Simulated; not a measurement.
Consider ScAl.

The calculation's input:

```
crystal:
  lattice:
    - [0.0, 2.8308514316, 2.8308514316]
    - [2.8308514316, 0.0, 2.8308514316]
    - [2.8308514316, 2.8308514316, 0.0]
  atoms:
    - { symbol: Sc, position: [0.0, 0.0, 0.0] }
    - { symbol: Al, position: [0.5, 0.5, 0.5] }
basis:
  ecutwfc: 420
kpoints:
  mp_grid: { grid: [18, 18, 18] }
hamiltonian:
  xc: pbe
scf:
  occupations: { method: gaussian, width: 0.1 }
output:
  forces: true
  stress: true
  eigenvalues: true
  write_density: true
  write_potential: true
  elf: true
  volumetric_format: npy
relax:
  adjacent_minimum: "off"
  f_tol: 0.01
  max_steps: 80
  cell: { stress_tol: 0.05 }
```

Launched as:

```sh
dft run input.yaml --threads 1 --pin off --max-ram 2560MiB --backend cpu --events-out ev --progress --plain --runs-dir out
```

Below, planes, directions and counts refer to the conventional cell (a = 5.66 Å, b = 5.66 Å, c = 5.66 Å, α = 90.00°, β = 90.00°, γ = 90.00°).

The fields are those of the run's last geometry, not of the input's.

Space group Fm-3m; a structure generated by program, which may or may not match a known phase.

All numbers below come from DFT PBE, scalar-relativistic, plane waves, PAW.

Predict the valence pseudo-density and electron localisation function between the atoms.

Answer. Sc–Al (2.83 Å): the density is about 0.18 e/Å³ at the midpoint; the ELF peaks at about 0.70 in the valence shell of Al, 1.0 Å from its nucleus, and is about 0.35 at the midpoint.

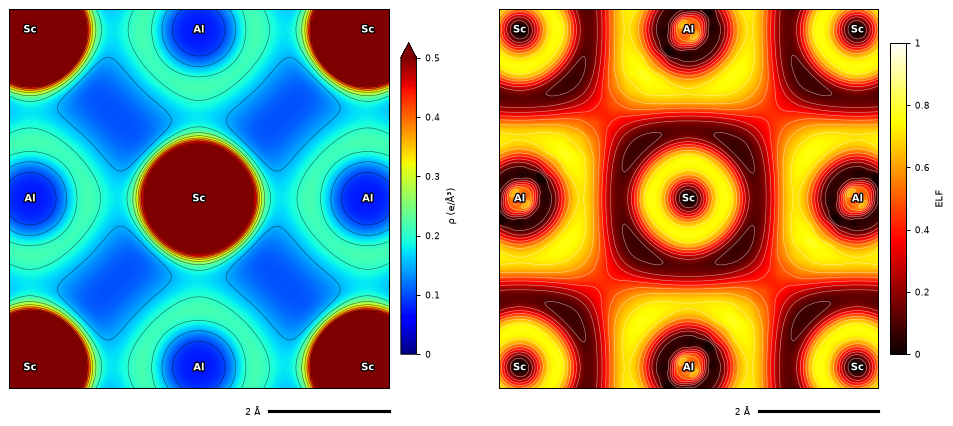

Computed valence pseudo-density and electron localisation function on the (100) plane of the conventional cell, in this order. 

Time and hardware: the PBE cell relaxation behind this (2 atoms in its input) needed 15 s of wall time on one thread of Arm Neoverse V2, with a peak memory of 0.4 GiB. The host was shared with other jobs. The program was a development build.
